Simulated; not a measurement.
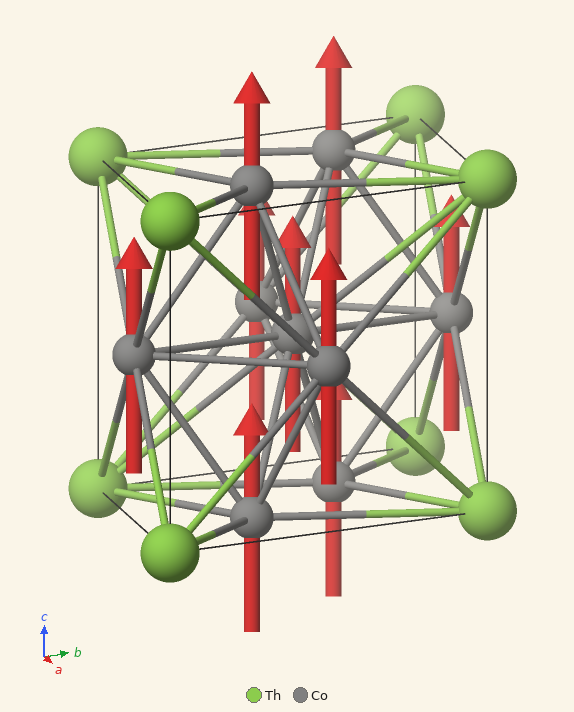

We look at a ball-and-stick model of the crystal slightly off an axis. Lines trace the edges of the simulation cell. Arrows are the site magnetic moments above 0.25 μB; longer means larger, and red and blue are up and down (without spin-orbit coupling the axis itself is arbitrary).

This is the state reached for ThCo5. Method used: unnamed code, DFT LDA, scalar-relativistic, plane waves, PAW. It ran with wavefunction cutoff 420 eV, 8×8×8 k-mesh, Gaussian smearing of 0.05 eV, collinear spins.

> Classify the order and state the moments.

Ferromagnetic (within this cell). Site moments: 5 Co +1.3 to +1.4 μB. The net spin moment of the whole cell is 6.1 μB, including what lies between the atoms and on sites without an arrow.

The initial geometry was a structure type known for this compound. Earlier steps of the study, as a rule a relaxation of our own, may have changed the cell and positions, so they can lie some per cent off the listed ones. It went into a calculation with the program.

At this level of theory the run's own cell isn't at rest (stretched, at -13 GPa), so its distances can differ from those at equilibrium, the more so the softer the solid, and its magnetic state may change on relaxation.

Timing: a run of the LDA single point behind this (6 atoms in its input) took 13 s of wall time on 4 threads of Arm Neoverse V2. Command: `dft run input.yaml --threads 4 --pin off --max-ram 6144MiB --backend cpu --events-out ev --progress --plain --runs-dir out`. The host was shared with other jobs. The program was a development build.
